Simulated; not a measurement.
**Single-point calculation, with input and output: SiO2**

The run: single-point calculation of SiO2 (Fm-3m, 3 atoms in the cell). Method and program: DFT, PBE, plane waves, PAW, no spin polarisation.

The structure was built on a prototype by a generator. The geometry comes from this level: r2SCAN. It belongs to a series of runs on one base structure; here: scf.occupations = fermi_dirac 0.001. Figures and captions count atoms from 1; the log counts them from 0 in places.

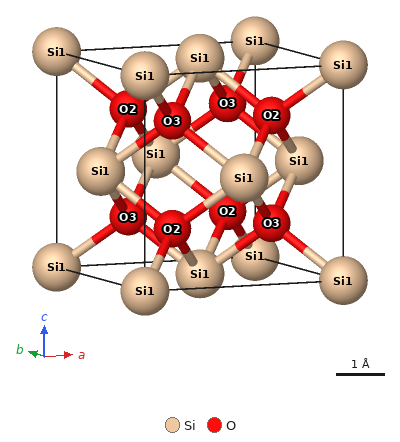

Fig. 1: The structure (ball-and-stick view of the cell 4 times as large as that of the calculation, set on its symmetry axes, seen slightly off an axis; atoms are numbered from 1 in the order of the input). Near neighbours in the crystal (not all of them lie inside the picture): Si has 8 O at 1.96 Å; O has 4 Si at 1.96 Å.

**Results in brief**

```tsv
quantity	value
outcome	converged
space group (tolerance 0.01 Å)	Fm-3m (225)
electrons treated	16
free energy	−1770.2432 eV
Fermi energy	13.062 eV
gap on the k-point mesh	2.09 eV
pressure	9.94 GPa
largest force (length of the vector)	under 0.001 eV/Å
hardware	4 threads of an x86-64 CPU, shared host
wall time	3.1 s (CPU time 1.8 s)
peak memory	0.29 GiB
```

Settings noted for this run: scf.occupations = fermi_dirac 0.001. The cell is under a pressure of 9.9 GPa at this level, so it is not at its volume of zero pressure.

**Input file**
```yaml
crystal:
  lattice:
    - [0.0, 2.2641691167, 2.2641691167]
    - [2.2641691167, 0.0, 2.2641691167]
    - [2.2641691167, 2.2641691167, 0.0]
  atoms:
    - { symbol: Si, position: [0.0, 0.0, 0.0] }
    - { symbol: O, position: [0.25, 0.25, 0.25] }
    - { symbol: O, position: [0.75, 0.75, 0.75] }
kpoints:
  mp_grid: { grid: [6, 6, 6] }
hamiltonian:
  xc: pbe
scf:
  occupations: { method: fermi_dirac, width: 0.001 }
  n_extra_bands: 4
output:
  forces: true
  stress: true
  eigenvalues: true
```

Command:
```bash
dft run input.yaml --threads 4 --pin off --max-ram 3686MiB --backend cpu --events-out ev --progress --plain --runs-dir out
```

**Log**
```
scf.n_extra_bands = 4 over 8 filled bands (N_el = 16.0): the run solves 12 bands
Engine: dft, x86_64-unknown-linux-gnu
Pseudopotentials: kind: paw
Pseudopotential: Si, paw, valence charge 4, recommended cutoff 420 eV (normal), Si.paw
Pseudopotential: O, paw, valence charge 6, recommended cutoff 420 eV (normal), O.paw
Functional definition: PBE
  parameter kappa = 0.804
  parameter beta = 0.06672455060314922
  exchange = pbe_x(kappa = kappa, mu = beta*pi^2/3)
  correlation = pbe_c(beta = beta)
Crystal: 3 atoms, lattice volume = 23.214 Å³
Basis set: ecut = 420 eV, 459 PW (Γ), exchange–correlation on 48×48×48 points (8 copies of the dense FFT grid, shifted against one another)
Bands: 12, of which v1, the nominal top of the filled ones, is band 8 counted from 1 (7 counted from 0)
Symmetry: 48 space group operations
Space group: Fm-3m (ITA 225), of the structure as read, at distance tolerance 2.9e-5 Å
k-points: 16 of 216
Non-local potential: Si, projectors of the file, l = 0: 2, l = 1: 2, l = 2: 2
Non-local potential: O, projectors of the file, l = 0: 2, l = 1: 2, l = 2: 1
PAW form: soft (Blöchl's): semilocal exchange-correlation on the pseudo side does not see the compensation charge
PAW one-centre angular grid: Si, 110 points (default); XC on 64 Gauss nodes
PAW one-centre angular grid: O, 110 points (default); XC on 64 Gauss nodes
Initial density: superposition of atomic densities (neutral atoms: chi_scale 0, normalization atom), corrected by the library's trained network
Initial wavefunctions: pseudopotential atomic-orbital guess
Functional: x = pbe(κ = 0.804, μ = 0.2195149727645171), c = pbe(β = 0.06672455060314922)
SCF iter   1: F=—  HF=-1770.246063 eV  |F-HF|=—  |Δ(HF+E_count)|=         —  Δρ=7.46e-3  dr2=1.12e-2  ethr=1.77e-3  ⟨swp⟩=6.2  Hψ=1295  notcnv=0
preconditioner: auto → none  [insulator: Δε(μ)=2.185 eV  Ē_g=16.904 eV  σ=0.001 eV  W_gap=1.00  n_scr=8 (ndim 8)  ℏωp=30.8 eV  f_vac=0.006  D(μ)=0.00/eV (n_scr^D=0)  ε∞_Penn≈4.3]
SCF iter   2: F=—  HF=-1770.243147 eV  |F-HF|=—  |Δ(HF+E_count)|=   2.92e-3  Δρ=1.84e-3  dr2=7.06e-4  ethr=7.00e-5  ⟨swp⟩=2.2  Hψ=402  notcnv=0
SCF iter   3: F=—  HF=-1770.243113 eV  |F-HF|=—  |Δ(HF+E_count)|=   3.48e-5  Δρ=4.16e-4  dr2=1.32e-5  ethr=4.41e-6  ⟨swp⟩=2.4  Hψ=354  notcnv=0
SCF iter   4: F=—  HF=-1770.243185 eV  |F-HF|=—  |Δ(HF+E_count)|=   7.27e-5  Δρ=4.59e-5  dr2=1.23e-7  ethr=8.23e-8  ⟨swp⟩=2.2  Hψ=376  notcnv=0
iter 5 did not close the SCF: its close was put off for the readings that it lacked (scf_convergence_deferred on its scf_iter line)
SCF iter   5: F=-1770.243185 eV  HF=-1770.243185 eV  |F-HF|=6.30e-9  |Δ(HF+E_count)|=   2.26e-7  Δρ=8.31e-6  dr2=9.27e-9  ethr=7.68e-10  ⟨swp⟩=2.0  Hψ=320  notcnv=0
SCF iter   6: F=-1770.243185 eV  HF=-1770.243185 eV  |F-HF|=6.59e-11  |Δ(HF+E_count)|=   2.11e-9  Δρ=9.19e-7  dr2=1.29e-10  ethr=5.79e-11  ⟨swp⟩=1.8  Hψ=604  notcnv=0
SCF 1 converged in 6 iterations: F = -1770.243185 eV  dr2 = 1.29e-10
  greatest PAW one-centre occupation: 0.873 electrons in one spin orbital (limit 2), on the O atom at site 2 (counted from 0), in its partial waves of l = 0
```

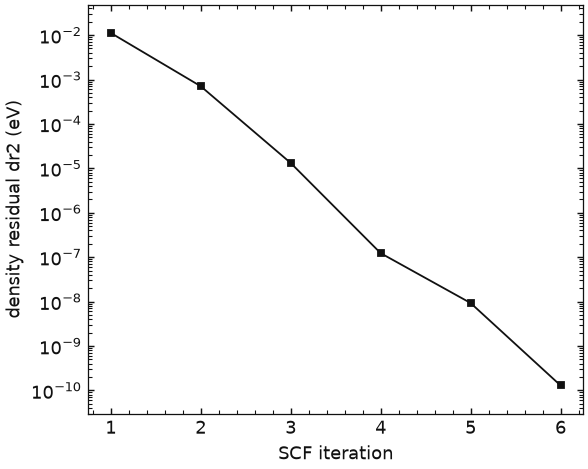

Fig. 2: Convergence of the self-consistent field: density residual dr2 against the SCF iteration. The residual falls at every step.

```
SCF converged after 6 iterations
Free energy (F): -1770.243185 eV
Harris-Foulkes:  -1770.243185 eV  (|F-HF|=6.59e-11)
Internal energy: -1770.243185 eV  (E = F + TS)
E sigma→0 (E₀):  -1770.243185 eV
Fermi energy:    13.061958 eV
--- Per-component energies (eV) ---
  E_band       = 53.989101
  E_kinetic    = 405.404755
  E_local      = -583.672918  (includes V_loc(G=0)·N_el)
  E_nonlocal   = 116.938486
  E_hartree    = 214.830664
  E_xc         = -205.567257
  E_vxc        = -239.416151  (∫ρ·V_xc dr)
  E_paw        = -829.536865  (= ΣΔE_a)
  E_vpaw       = -74.931677  (= ΣTr[D̂ρ^β])
  E_aug_tail   = 0.004966  (compensation charges beyond the density's cutoff)
  E_ewald      = -888.645017
  E_smearing   = -0.000000  (= −TS)
  E_closure    = -0.000000  (closes the sum)
  Σ components = -1770.243185   (vs F -1770.243185, Δ=0.00e0)
--- Forces (eV/Å), atoms counted from 1 ---
  atom   1  Si    -0.00000000     0.00000000    -0.00000000
  atom   2  O      0.00000000    -0.00000000     0.00000000
  atom   3  O      0.00000000    -0.00000000     0.00000000
  max |Σ_I F_I| component: 1.39e-17 eV/Å
--- Stress (GPa, compression-positive) ---
        9.935022       0.000000       0.000000
        0.000000       9.935022      -0.000000
        0.000000       0.000000       9.935022
  P = ⅓ Tr σ = 9.9350 GPa (99.350 kbar)
--- Band table (eV; the first three rows and the last of 16) ---
  k-point 0: bands = ["-10.9570", "-4.0556", "6.1884", "6.1884", "6.1884", "9.7510", "9.7510", "9.7510", "14.2633", "18.0011", "18.0011", "18.0011"]
  k-point 1: bands = ["-10.5594", "-4.5739", "5.8878", "6.2198", "6.2198", "8.5956", "9.2650", "9.2650", "15.8029", "18.3682", "18.7252", "18.7252"]
  k-point 2: bands = ["-9.4281", "-5.9615", "5.2226", "6.4263", "6.4263", "7.3392", "8.2256", "8.2256", "17.4432", "20.3695", "20.6367", "20.6367"]
  k-point 15: bands = ["-7.7335", "-6.6644", "0.9748", "3.0674", "5.4626", "8.8894", "11.2011", "11.8153", "15.9049", "21.2682", "21.7109", "23.7914"]
```
